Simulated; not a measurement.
## Electronic structure of DyAs in real space

The calculation's input:

```
crystal:
  lattice:
    - [0.0, 2.9067908868, 2.9067908868]
    - [2.9067908868, 0.0, 2.9067908868]
    - [2.9067908868, 2.9067908868, 0.0]
  atoms:
    - { symbol: Dy, position: [0.0, 0.0, 0.0] }
    - { symbol: As, position: [0.5, 0.5, 0.5] }
basis:
  ecutwfc: 630
kpoints:
  mp_grid: { grid: [14, 14, 14] }
hamiltonian:
  xc: pbe
  pseudopotentials:
    kind: paw
    paw: { Dy: "pseudopotentials/pbe/nc/lanthanide_3plus/Dy.nc.paw" }
scf:
  occupations: { method: gaussian, width: 0.1 }
output:
  forces: true
  stress: true
  eigenvalues: true
  write_density: true
  write_potential: true
  elf: true
  volumetric_format: npy
relax:
  adjacent_minimum: "off"
  f_tol: 0.01
  max_steps: 80
  cell: { stress_tol: 0.05 }
```

Command:

```sh
dft run input.yaml --threads 1 --pin off --max-ram 2816MiB --backend cpu --events-out ev --progress --plain --runs-dir out
```

Below, planes, directions and counts refer to the conventional cell (a = 5.81 Å, b = 5.81 Å, c = 5.81 Å, α = 90.00°, β = 90.00°, γ = 90.00°).

Space group Fm-3m; a generated structure, not necessarily the stable one; computed without spin polarisation; no Hubbard U on the f states and no spin–orbit coupling.

Theory: DFT PBE, scalar-relativistic, plane waves, PAW; 4f electrons in the core of a trivalent norm-conserving potential.

The density is the valence pseudo-density of a pseudopotential calculation; it isn't the true density close to the nuclei.

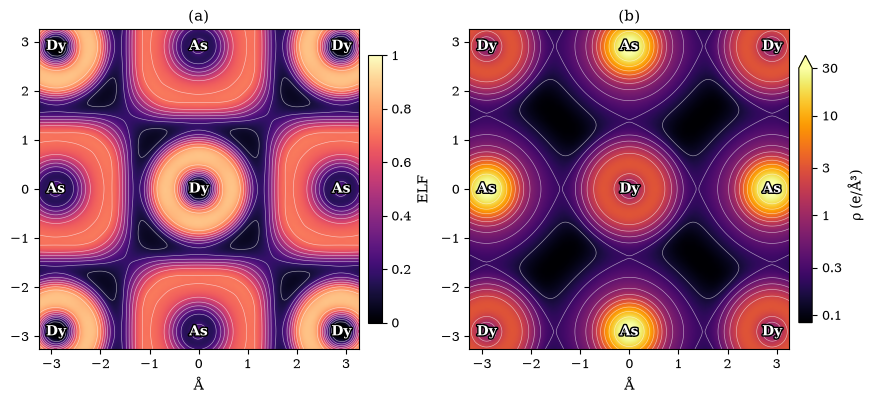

Figure 1. (a) ELF; (b) valence electron density on the (010) plane of the conventional cell.

Interpret the plot.

Answer.
- The plane passes through Dy and As nuclei.
- Dy–As (2.91 Å): ρ at the midpoint is about 0.25 e/Å³; the ELF is about 0.35 at the midpoint and 0.20 at its lowest between the atoms.
- Between the atoms the lowest density in this plane is 0.08 e/Å³.
- The features right at Dy lie inside the core regions, where the map follows smoothed inner orbitals and isn't to be read closely.

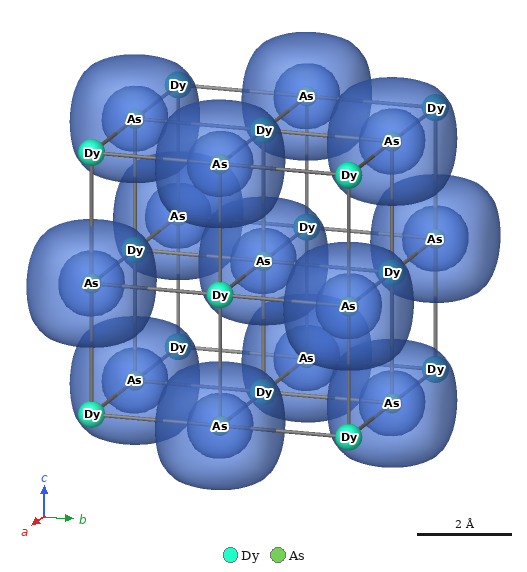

Figure 2. Isosurface of the ELF at 0.6 (blue), seen slightly off an axis. Only the valence region is drawn (cores and ρ < 0.01 e/Å³ removed). Sticks mark near contacts.

What do the ELF domains correspond to?

Answer. At this value the surface marks out four regions wrapped around As (the valence shell of each), counted in one cell of 8 atoms. Any copies at cell faces, edges or corners count once.

Does the calculation make it a metal, or give it a gap?

Answer. It has no gap at the Fermi level at this level of theory.

The PBE cell relaxation behind this (2 atoms in its input) took 8.6 s (wall time) on one thread of AMD EPYC 9R45 (Zen 5), with a peak memory of 0.47 GiB. The host was shared, so the time is rough. The program was a development build.
